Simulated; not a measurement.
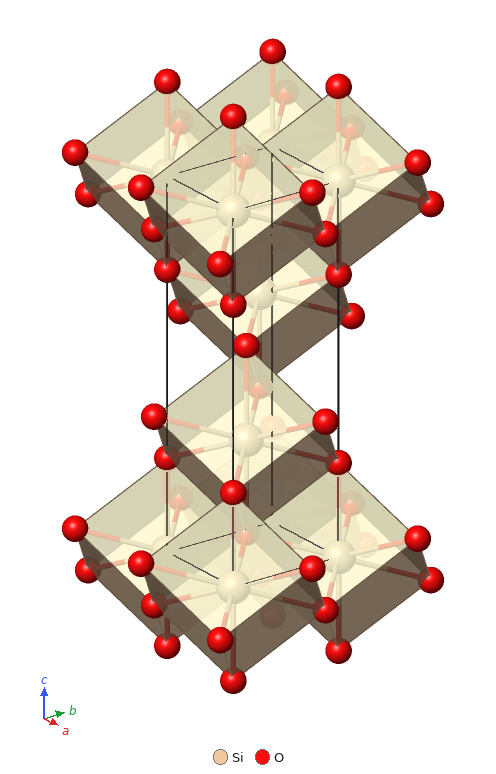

Polyhedral representation of a periodic structure, projected slightly off an axis. One conventional unit cell is outlined, and atoms on its boundary appear in each equivalent place. A few atoms beyond the faces are included.

SiO2, space group R-3m (No. 166), a = 3.281 Å, b = 3.281 Å, c = 7.319 Å, α = 90.00°, β = 90.00°, γ = 120.00°. It goes back to a structure type filled with these elements by a generator (whether the compound takes this form wasn't checked). The cell was then strained or its atoms displaced on purpose. An electronic-structure calculation with the program was run on it.

This one geometry was computed with an electronic-structure code (DFT, plane waves, PAW) at three levels of theory: HSE06, PBE and r2SCAN. It was relaxed with r2SCAN and then strained.

Question: Which level gives the highest pressure at this volume, and what does that say about its equilibrium volume?

Answer: Highest: PBE (18.2 GPa), which points to the largest equilibrium volume. Lowest, with the smallest volume: HSE06 (4.2 GPa). Levels within 0.5 GPa of each other can't be told apart.

Question: How does the band gap change with the level of theory?

Answer: PBE: a gap of 2.38 eV, direct; r2SCAN: a gap of 3.02 eV, direct; HSE06: a gap of 3.92 eV, direct.

Question: Collect the results in a table.

Answer:
| level | cutoff (eV) | k-mesh of the run's cell | gap (eV) | pressure (GPa) |
| --- | --- | --- | --- | --- |
| HSE06 | 420 | 6×6×6 | 3.92 | 4.2 |
| PBE | 420 | 10×10×10 | 2.38 | 18.2 |
| r2SCAN | 500 | 10×10×10 | 3.02 | 8.3 |

Gaps are taken on the k-mesh, the band path or extra points of each run.

Wall time of the runs with 3 atoms in the input: PBE single point, 1.5 s; r2SCAN single point, 3 s; HSE06 single point, 24 s. They ran on 4 threads (processor not recorded). Launch command: `dft run input.yaml --threads 4 --pin off --max-ram 3686MiB --backend cpu --events-out ev --progress --plain --runs-dir out`. The times give a sense of scale, and aren't a controlled comparison. The program was a development build.
